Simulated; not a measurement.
**Density-of-states calculation of TbO₂**

- system: TbO₂ (3 atoms in the cell)
- method: DFT LDA, scalar-relativistic, plane waves, PAW, no spin polarisation

It belongs to a series of runs on one base structure; here: no spin, no U: the state that is screened. Figures and captions count atoms from 1; the log counts them from 0 in places.

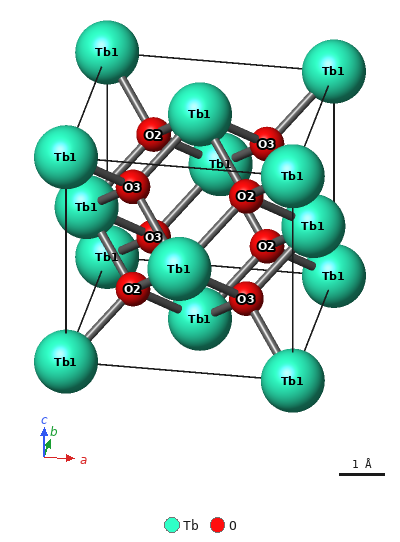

The structure (ball-and-stick view of the cell 4 times as large as that of the calculation, set on its symmetry axes, seen at an oblique angle; atoms are numbered from 1 in the order of the input). Near neighbours in the crystal (not all of them lie inside the picture): Tb has 8 O at 2.26 Å; O has 4 Tb at 2.26 Å.

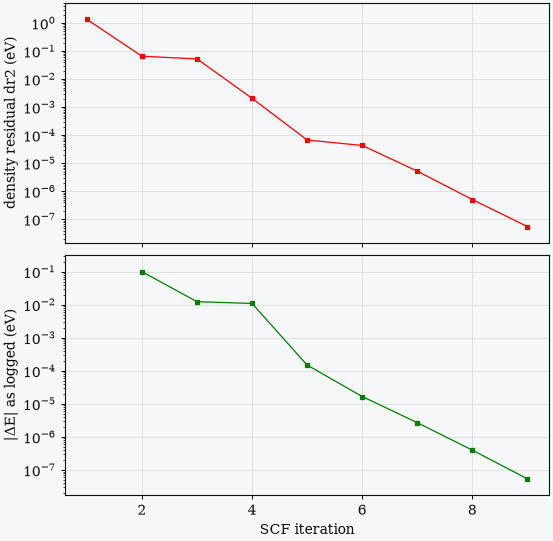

Convergence of the self-consistent field: density residual dr2 and size of the energy change against the SCF iteration. The residual falls at every step.

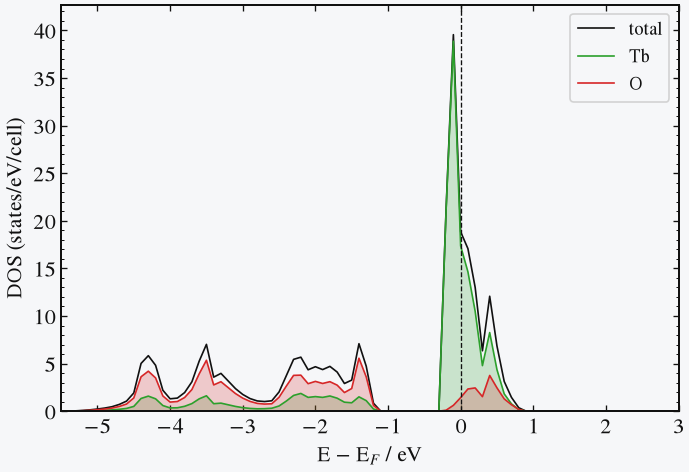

Density of states (projected on Löwdin-orthogonalised atomic shells), with energies from the Fermi level. There are states at the Fermi level: a metal at this level of theory.

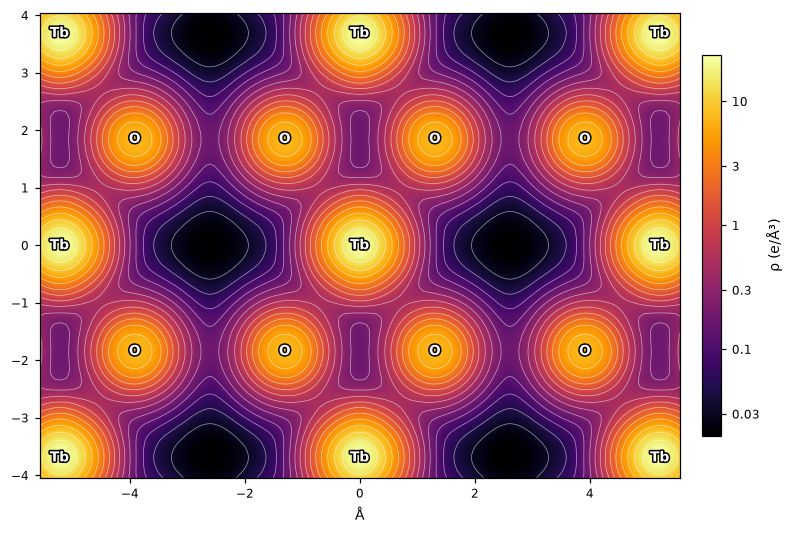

Valence pseudo-density on the (101) plane of the conventional cell. Atoms in the plane: Tb and O. Tb–O (2.26 Å): ρ at the midpoint is about 0.53 e/Å³. Away from the nuclei the density in this plane falls to 0.02 e/Å³ at its lowest. The fields are those of the smooth PAW valence density.

These pictures come from the run below.

Input
```yaml
crystal:
  lattice:
    - [0.0, 2.6100033763, 2.6100033763]
    - [2.6100033763, 0.0, 2.6100033763]
    - [2.6100033763, 2.6100033763, 0.0]
  atoms:
    - { symbol: Tb, position: [0.0, 0.0, 0.0] }
    - { symbol: O, position: [0.25, 0.25, 0.25] }
    - { symbol: O, position: [0.75, 0.75, 0.75] }
basis:
  ecutwfc: 420
  ecutrho_ratio: 4
kpoints:
  mp_grid: { grid: [4, 4, 4] }
hamiltonian:
  xc: lda
scf:
  occupations: { method: gaussian, width: 0.05 }
  n_extra_bands: 20
output:
  forces: true
  stress: true
  eigenvalues: true
  populations: true
  hubbard: { sites: [{ species: Tb, l: f }] }
  dos: { projected: true, de: 0.02 }
  write_density: true
  write_potential: true
  elf: true
  volumetric_format: npy
```

Command:
```bash
dft run input.yaml --threads 4 --pin off --max-ram 6144MiB --backend cpu --events-out ev --progress --plain --runs-dir out
```

Log
```
Tb: projections on atomic orbitals take those of the free atom [Kr 4d10] 4f9 5s2 5p6 5d0 6s2, of charge +0.00 (hamiltonian.pseudopotentials.projection_atoms); the dataset's partial waves leave at most 4.5e-4 of an orbital's norm unspanned inside its sphere
scf.n_extra_bands = 20 over 16 filled bands (N_el = 31.0): the run solves 36 bands
Engine: dft, aarch64-unknown-linux-gnu
Pseudopotentials: kind: paw
Pseudopotential: Tb, paw, valence charge 19, recommended cutoff 420 eV (normal), Tb.paw
Pseudopotential: O, paw, valence charge 6, recommended cutoff 420 eV (normal), O.paw
Functional definition: SPW92
  exchange = slater_x
  correlation = pw_c
Crystal: 3 atoms, lattice volume = 35.559 Å³
Basis set: ecut = 420 eV, 725 PW (Γ)
Bands: 36, of which v1, the nominal top of the filled ones, is band 16 counted from 1 (15 counted from 0)
Symmetry: 48 space group operations
Space group: Fm-3m (ITA 225), of the structure as read, at distance tolerance 3.3e-5 Å
k-points: 8 of 64
Non-local potential: Tb, projectors of the file, l = 0: 3, l = 1: 2, l = 2: 2, l = 3: 3
Non-local potential: O, projectors of the file, l = 0: 2, l = 1: 2, l = 2: 1
PAW form: soft (Blöchl's): semilocal exchange-correlation on the pseudo side does not see the compensation charge
PAW frozen core: Tb, regenerated for the run's functional, and the local potential with it (the file was generated under x = pbe(κ = 0.804, μ = 0.2195149727645171), c = pbe(β = 0.06672455060314922))
PAW frozen core: O, regenerated for the run's functional, and the local potential with it (the file was generated under x = pbe(κ = 0.804, μ = 0.2195149727645171), c = pbe(β = 0.06672455060314922))
PAW one-centre angular grid: Tb, 590 points (default); XC on 64 Gauss nodes
PAW one-centre angular grid: O, 110 points (default); XC on 64 Gauss nodes
Initial density: superposition of atomic densities (neutral atoms: chi_scale 0, normalization atom), corrected by the library's trained network
Initial wavefunctions: pseudopotential atomic-orbital guess
Functional: x = slater, c = lda
SCF iter   1: F=—  HF=-10843.156332 eV  |F-HF|=—  |Δ(HF+E_count)|=         —  Δρ=6.44e-2  dr2=1.35e0  ethr=1.77e-3  ⟨swp⟩=5.6  Hψ=1395  notcnv=0  defer=16
preconditioner: auto → LDOS  [insulator: Δε(μ)=0.068 eV  Ē_g=22.520 eV  σ=0.050 eV  W_gap=0.64  n_scr=14 (ndim 8)  ℏωp=33.5 eV  f_vac=0.064  D(μ)=13.04/eV (n_scr^D=330)  ε∞_Penn≈3.2  β→1.0]
SCF iter   2: F=—  HF=-10843.056518 eV  |F-HF|=—  |Δ(HF+E_count)|=   9.98e-2  Δρ=1.68e-2  dr2=6.55e-2  ethr=1.77e-3  ⟨swp⟩=2.0  Hψ=416  notcnv=0  defer=89
SCF iter   3: F=—  HF=-10843.044219 eV  |F-HF|=—  |Δ(HF+E_count)|=   1.23e-2  Δρ=1.43e-2  dr2=5.25e-2  ethr=2.11e-4  ⟨swp⟩=2.8  Hψ=351  notcnv=0  defer=93
SCF iter   4: F=—  HF=-10843.033355 eV  |F-HF|=—  |Δ(HF+E_count)|=   1.09e-2  Δρ=2.65e-3  dr2=2.06e-3  ethr=1.69e-4  ⟨swp⟩=2.0  Hψ=221  notcnv=0  defer=93
SCF iter   5: F=—  HF=-10843.033206 eV  |F-HF|=—  |Δ(HF+E_count)|=   1.49e-4  Δρ=7.37e-4  dr2=6.74e-5  ethr=6.65e-6  ⟨swp⟩=1.0  Hψ=235  notcnv=0  defer=93
SCF iter   6: F=—  HF=-10843.033189 eV  |F-HF|=—  |Δ(HF+E_count)|=   1.67e-5  Δρ=3.75e-4  dr2=4.31e-5  ethr=2.17e-7  ⟨swp⟩=2.6  Hψ=308  notcnv=0  defer=93
SCF iter   7: F=—  HF=-10843.033186 eV  |F-HF|=—  |Δ(HF+E_count)|=   2.70e-6  Δρ=1.27e-4  dr2=5.23e-6  ethr=1.39e-7  ⟨swp⟩=1.0  Hψ=195  notcnv=0  defer=93
SCF iter   8: F=—  HF=-10843.033186 eV  |F-HF|=—  |Δ(HF+E_count)|=   3.99e-7  Δρ=4.05e-5  dr2=5.07e-7  ethr=1.69e-8  ⟨swp⟩=1.0  Hψ=195  notcnv=0  defer=93
SCF iter   9: F=-10843.033186 eV  HF=-10843.033186 eV  |F-HF|=6.96e-8  |Δ(HF+E_count)|=   5.39e-8  Δρ=1.29e-5  dr2=5.51e-8  ethr=3.23e-10  ⟨swp⟩=12.2  Hψ=1946  notcnv=0
SCF 1 converged in 9 iterations: F = -10843.033186 eV  dr2 = 5.51e-8
  greatest PAW one-centre occupation: 0.995 electrons in one spin orbital (limit 2), on the Tb atom at site 0 (counted from 0), in its partial waves of l = 0
SCF converged after 9 iterations
Free energy (F): -10843.033186 eV
Harris-Foulkes:  -10843.033186 eV  (|F-HF|=6.96e-8)
Internal energy: -10843.007777 eV  (E = F + TS)
E sigma→0 (E₀):  -10843.020482 eV
Entropy (-TS):   -0.025409 eV (-8.470 meV/atom)
Fermi energy:    12.342157 eV
--- Per-component energies (eV) ---
  E_band       = 80.100296
  E_kinetic    = 714.455908
  E_local      = -3028.455492  (includes V_loc(G=0)·N_el)
  E_nonlocal   = 758.655101
  E_hartree    = 1190.496349
  E_xc         = -338.118200
  E_vxc        = -397.996001  (∫ρ·V_xc dr)
  E_paw        = -6790.873102  (= ΣΔE_a)
  E_vpaw       = -347.568990  (= ΣTr[D̂ρ^β])
  E_aug_tail   = 0.004884  (compensation charges beyond the density's cutoff)
  E_ewald      = -3350.794338
  E_core_change = 1.621114  (= ΣΔE_core)
  E_smearing   = -0.025409  (= −TS)
  E_closure    = 0.000000  (closes the sum)
  Σ components = -10843.033186   (vs F -10843.033186, Δ=0.00e0)
--- Forces (eV/Å), atoms counted from 1 ---
  atom   1  Tb    -0.00000000     0.00000000    -0.00000000
  atom   2  O     -0.00000000    -0.00000000     0.00000000
  atom   3  O     -0.00000000    -0.00000000     0.00000000
  max |Σ_I F_I| component: 5.55e-17 eV/Å
--- Stress (GPa, compression-positive) ---
       -7.138561       0.000000       0.000000
       -0.000000      -7.138561      -0.000000
       -0.000000      -0.000000      -7.138561
  P = ⅓ Tr σ = -7.1386 GPa (-71.386 kbar)
--- Band table (eV; the first three rows and the last of 8) ---
  k-point 0: bands = ["-30.0726", "-6.8022", "-6.8022", "-6.8022", "-5.4797", "-3.5431", "7.4855", "7.4855", "7.4855", "10.7047", "10.7047", "10.7047", "12.2379", "12.2491", "12.2491", "12.2491", "13.0377", "13.0377", "13.0377", "18.4083", "18.4083", "18.6268", "24.7307", "24.7307", "24.7307", "27.6013", "27.6013", "27.6013", "35.0821", "38.4092", "38.4092", "39.7978", "39.7978", "39.7978", "42.9966", "42.9966"]
  k-point 1: bands = ["-30.0359", "-8.1448", "-6.8799", "-6.8799", "-4.4376", "-3.3409", "7.9644", "7.9644", "8.6627", "10.1956", "10.4951", "10.4951", "12.2345", "12.2345", "12.2514", "12.3284", "12.5680", "12.7742", "12.7742", "18.9848", "18.9848", "19.9484", "23.5375", "24.0914", "24.0914", "25.9990", "29.4098", "29.4098", "35.3238", "35.3238", "37.6061", "38.7278", "38.8400", "38.8400", "42.0382", "42.0382"]
  k-point 2: bands = ["-29.9989", "-8.8413", "-6.9552", "-6.9552", "-4.7656", "-2.2751", "8.4303", "8.4303", "9.6388", "9.7812", "10.2915", "10.2915", "12.0938", "12.1968", "12.1968", "12.2537", "12.6104", "12.7557", "12.7557", "19.1679", "19.1679", "21.2659", "21.6069", "23.6190", "23.6190", "26.4844", "31.9231", "31.9231", "34.5409", "35.1318", "35.1318", "35.9864", "35.9864", "40.4212", "40.4212", "40.5627"]
  k-point 7: bands = ["-29.9745", "-8.3525", "-8.3525", "-7.1997", "-2.9902", "-2.9902", "7.8429", "8.4043", "10.0347", "10.0347", "10.5992", "10.9212", "12.1746", "12.2138", "12.2138", "12.3533", "12.3939", "12.3939", "13.1280", "18.3356", "19.9371", "21.5101", "21.5101", "23.0347", "26.6548", "28.6366", "28.8466", "28.8466", "32.5294", "32.5294", "34.2684", "36.7009", "38.0823", "38.0823", "39.0308", "42.4572"]
--- Löwdin populations: 3 sites ---
  site symbol       q [e]
     0     Tb     18.6998
     1      O      6.1226
     2      O      6.1226
  spilling = 0.001773 (of n_electrons = 31.000000)
--- Occupation matrices: 1 shell (Löwdin-built; ε = 2.00e-2, provisional) ---
  Tb0 f_4F: site group Oh (m-3m)
  Tb0 f_4F -      Tr n = 4.3072  λ = 0.412 0.575 0.575 0.575 0.724 0.724 0.724  [xyz 1.00 (A2u 1.00) A2u(1.00) | 3× z3 0.33 (T1u 1.00) T1u(1.00) | 3× z(x2-y2) 0.33 (T2u 1.00) T2u(1.00)]
  Tr n, λ and their labels are of the run-group-symmetrised matrices; stabiliser: 96 of 96 elements of G0×{1,Θ} (closed), max defect 3.7e-15 at τ = 4.2e-3
```

File populations.tsv
```
# site	symbol	l	j	q
# orbitals = lowdin
# n_electrons = 31.000000
# spilling = 0.001773
# projection_atom_Tb: [Kr 4d10] 4f9 5s2 5p6 5d0 6s2
0	Tb	0_5S	-	1.864733
0	Tb	0_6S	-	0.350679
0	Tb	1_5P	-	5.949014
0	Tb	2_5D	-	1.921026
0	Tb	3_4F	-	8.614357
1	O	0_2S	-	1.627846
1	O	1_2P	-	4.494773
2	O	0_2S	-	1.627846
2	O	1_2P	-	4.494773
```

Key numbers

```tsv
quantity	value
outcome	converged
space group (tolerance 0.01 Å)	Fm-3m (225)
electrons treated	31
free energy	−10843.0332 eV
Fermi energy	12.342 eV
gap on the k-point mesh	none (metallic)
pressure	−7.14 GPa
largest force (length of the vector)	under 0.001 eV/Å
hardware	4 threads of Arm Neoverse V1, 24 GiB of memory available, shared host
wall time	0.69 s (CPU time 1.5 s)
peak memory	0.3 GiB
```

Notes

The f shell of Tb is treated without spin polarisation, U or a localised state, so a metallic result may be an artefact of the set-up. The k-point mesh is coarse for a cell of this size, so the results may not be converged.
